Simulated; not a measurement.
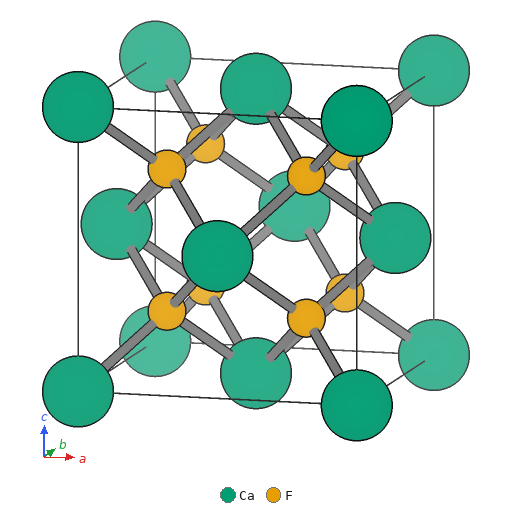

System: CaF₂, space group Fm-3m (No. 225) (cell built by us, not taken from a database). The picture shows the conventional cell.

Input file:
```
crystal:
  lattice:
    - [0.0, 2.7101, 2.7101]
    - [2.7101, 0.0, 2.7101]
    - [2.7101, 2.7101, 0.0]
  atoms:
    - { symbol: Ca, position: [0.0, 0.0, 0.0] }
    - { symbol: F, position: [0.25, 0.25, 0.25] }
    - { symbol: F, position: [0.75, 0.75, 0.75] }
basis:
  ecutwfc: 500
kpoints:
  mp_grid: { grid: [8, 8, 8] }
hamiltonian:
  xc: r2scan
  dispersion: d3bj
scf:
  occupations: { method: fixed }
output:
  eigenvalues: true
phonons:
  method: dfpt
  dielectric: true
  rigid_motions: translations
  eigenvectors: true
```

Command:
```bash
dft run input.yaml --threads 1 --pin off --max-ram 2560MiB --backend cpu --events-out ev --progress --plain --runs-dir out
```

Calculation: infrared-active and silent optical phonons at the zone centre of an insulator with atoms at rest in the given cell, intensity summed over the level, zero macroscopic field, imaginary frequencies are negative; PAW. Level: r2SCAN with D3(BJ), no spin polarisation.

- wave cutoff: 500 eV
- k mesh: 8×8×8
- occupations: fixed
- pressure: 0 GPa

What does the calculation give for the infrared spectrum of the zone-centre phonons?

The strongest infrared line is at 269.2 cm⁻¹, the only infrared-active level.

```
frequency (cm⁻¹)  degeneracy  infrared ((D/Å)²/amu)
           269.2           3                   19.6
           333.3           3                      0
```

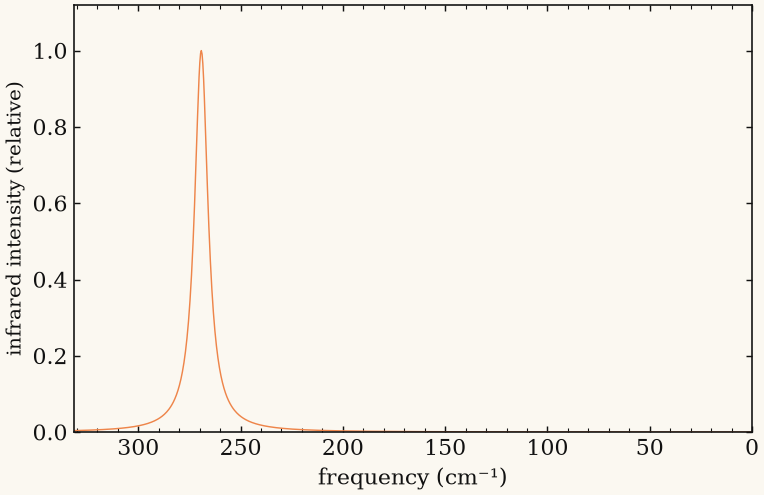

Lines are broadened by Lorentzians of 8 cm⁻¹ full width; the spectrum is scaled to its strongest line. These are zero-field (TO) frequencies; inactive modes don't show.

Caveats: dispersion damping borrowed.

The r2SCAN+D3(BJ) phonon run behind this needed 2 min of wall time on one thread of Arm Neoverse V2, with a peak memory of 2.3 GiB. The host was shared with other jobs. The program was a development build.
